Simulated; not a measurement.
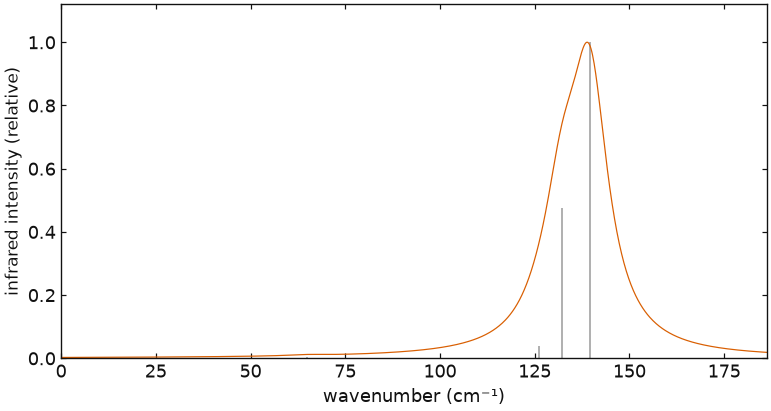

The figure shows the infrared spectrum of the zone-centre phonons. Lines are broadened by Lorentzians of 12 cm⁻¹ full width; the spectrum is scaled to its strongest line. These are zero-field (TO) frequencies; inactive modes don't show.

Computed with an electronic-structure code: infrared-active and silent optical phonons at the zone centre of an insulator with atoms at rest in the given cell, intensity summed over the level, zero macroscopic field, imaginary frequencies are negative, field response on a mesh refined by the program; PAW. Level: PBE, no spin polarisation.

For which of these solids was it computed?
A. Si, P6_3/mmc (No. 194), 20.4 Å³/atom
B. AlH₃, P1 (No. 1), 8.5 Å³/atom
C. NaCl, I4_1md (No. 109), 23.4 Å³/atom
D. CdS, I-43m (No. 217), 33.0 Å³/atom

C, NaCl: strongest line at 139.5, highest clear line at 139.5 cm⁻¹. The others give: CdS, strongest line at 208.1, highest clear line at 303.1 cm⁻¹; Si, strongest line at 475.1, highest clear line at 478.1 cm⁻¹; AlH₃, strongest line at 552.3, highest clear line at 1855.8 cm⁻¹.

For CdS, limits of the calculation: field response not converged on the k mesh.

For Si, limits of the calculation: a crossing between the sampled k points may be missed.

Time and hardware: 4 timed runs behind this (PBE phonon) took 15 to 36 min of wall time each, on one thread of Arm Neoverse V1 or Arm Neoverse V2. Launch command: `dft run input.yaml --threads 1 --pin off --max-ram 2560MiB --backend cpu --events-out ev --progress --plain --runs-dir out`. The hosts were shared, so the times are rough. The program was a development build.
